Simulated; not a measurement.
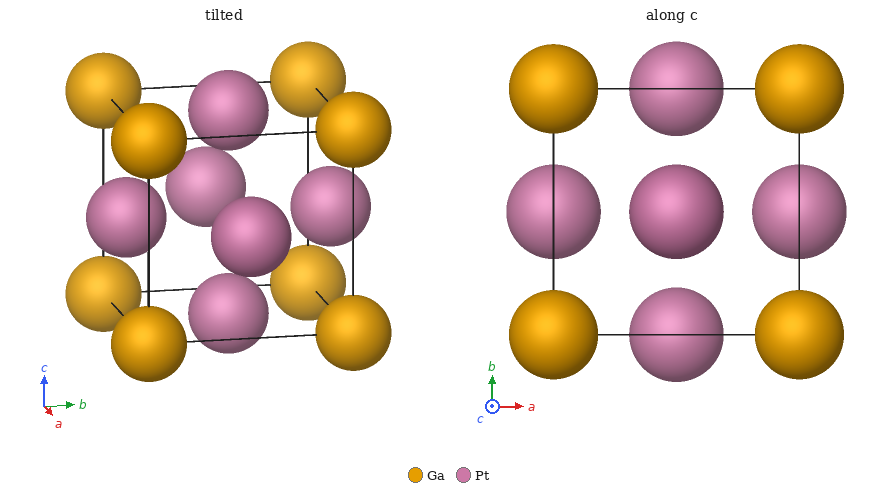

Structure drawing (spheres-only), viewed slightly off an axis and along the c axis. The lines enclose the conventional unit cell; boundary atoms appear with their images.

GaPt3, Cu₃Au (L1₂) type, space group Pm-3m (No. 221), a = 3.942 Å, b = 3.942 Å, c = 3.942 Å, α = 90.00°, β = 90.00°, γ = 90.00°. Starting structure: a random cell made by a generator, so it need not be a real form of the compound. Earlier steps of the study, as a rule a relaxation of our own, may have changed the cell and positions, so they can lie some per cent off the listed ones. The program was used for an electronic-structure calculation on it.

This one geometry was computed with an electronic-structure code (DFT, plane waves, PAW) at three levels of theory: PBE with spin-orbit coupling, r2SCAN and PBE.

> Which level gives the highest pressure at this volume, and what does that say about its equilibrium volume?

Highest: PBE with spin-orbit coupling (-0.1 GPa) and PBE (0.0 GPa), which points to the largest equilibrium volume. Lowest, with the smallest volume: r2SCAN (-5.9 GPa). Levels within 0.5 GPa of each other can't be told apart.

> How does the band gap change with the level of theory?

All levels give a metal.

> Collect the results in a table.

| level | cutoff (eV) | k-mesh of the run's cell | gap (eV) | pressure (GPa) |
| --- | --- | --- | --- | --- |
| PBE with spin-orbit coupling | 420 | 12×12×12 | metal | -0.1 |
| r2SCAN | 500 | 12×12×12 | metal | -5.9 |
| PBE | 420 | 12×12×12 | metal | 0.0 |

Gaps are taken on the k-mesh or band path of each run.

Wall times with 4 atoms in the input: PBE single point, 89 s; r2SCAN single point, 2.7 min; PBE single point with spin-orbit coupling, 4.2 min. They ran on one thread of Intel Xeon at 2.5 GHz (Skylake/Cascade Lake). Launch command: `dft run input.yaml --threads 1 --pin off --max-ram 2560MiB --backend cpu --events-out ev --progress --plain --runs-dir out`. Each time covers all that its run computed. The hosts were shared with other jobs. The program was a development build.
